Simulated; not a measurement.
System: TiO₂.

Method: relaxed lattice of one prototype by several density functionals, zero stress, symmetry kept, spin-unpolarised plane waves.

| setting | value |
| --- | --- |
| prototype | cubic fluorite host |
| atoms in cell | 3 |
| periodic directions | 3 |

Predict the volume per atom by functional. The cases: PBE; PBEsol; r2SCAN.

PBEsol gives 9.086 Å³, r2SCAN 9.180 Å³ and PBE 9.389 Å³. The lattice constant a, in Å, is 4.830 for PBE, 4.777 for PBEsol and 4.794 for r2SCAN.

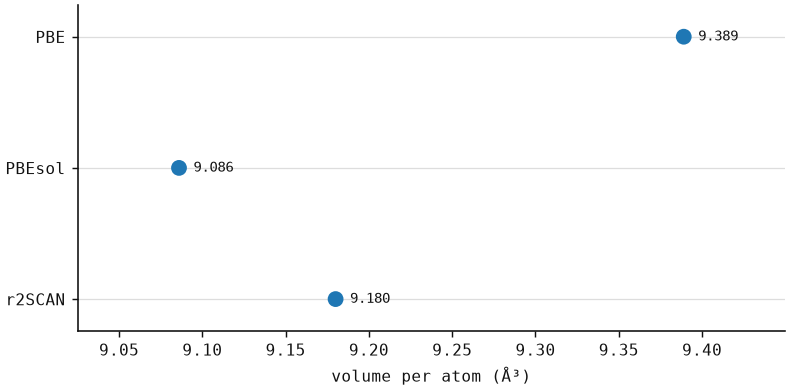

Timing: 3 timed runs behind this (inputs of 3 atoms) took 2.2 to 5.6 s of wall time each, on 2 threads of AMD EPYC 7R13 (Zen 3). The machines were shared, and the program was a development build.
